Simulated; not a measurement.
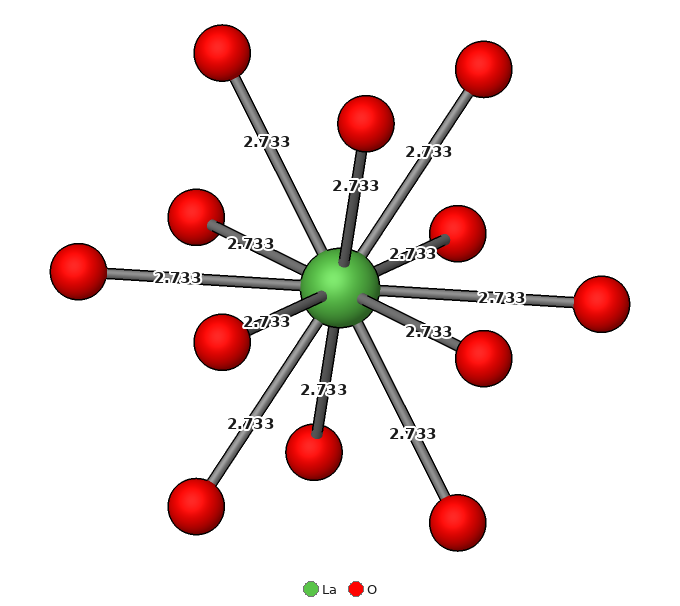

The surroundings of site La1 (at 0.000, 0.000, 0.000) in LaGaO₃ (Pm-3m, No. 221), with bond lengths in Å.

Origin of the cell: coordinates from a relaxation with DFT, PBEsol, plane waves, PAW; the starting structure was generated, so it need not be a known form of this composition.

```xyz
5
Lattice="3.8644 0.0000 0.0000 0.0000 3.8644 0.0000 0.0000 0.0000 3.8644" Properties=species:S:1:pos:R:3 pbc="T T T"
La    0.0000    0.0000    0.0000
Ga    1.9322    1.9322    1.9322
O     1.9322    1.9322    0.0000
O     1.9322    0.0000    1.9322
O     0.0000    1.9322    1.9322
```

Bond valence s = exp((R0 − d)/b), R0 fitted to published crystal structures with b = 0.37 Å; R0 in Å: La3+–O 2.164.

### Calculate the bond-valence sum of La1 from the bonds drawn.

12 × 0.215 = 2.58 v.u., against a formal valence of 3: underbonded (bonds long for this ion) by 0.42.

Further R0 (Å): Ga3+–O 1.718.

### And over the whole structure?

```csv
site,"x, y, z",formal valence,bond-valence sum,difference
La1,"0.000, 0.000, 0.000",+3,2.60,-0.40
Ga1,"0.500, 0.500, 0.500",+3,3.38,0.38
O1,"0.500, 0.500, 0.000",−2,2.00,0.00
```

These sums include all anions within 5 Å. The global instability index (root mean square of the differences over all atoms) is 0.25 v.u.: above 0.2, which by the usual rule of thumb marks a strained structure, or a parameter that doesn't suit the bond.

Timing: the PBEsol relaxation behind this (5 atoms in its input) took 5.5 s on 2 threads of AMD EPYC 7R13 (Zen 3), with a peak memory of 0.41 GiB. Command: `dft run input.yaml --threads 2 --pin off --max-ram 20275MiB --backend cpu --events-out ev --progress --plain --runs-dir out`. The host was shared with other jobs. The program was a development build.
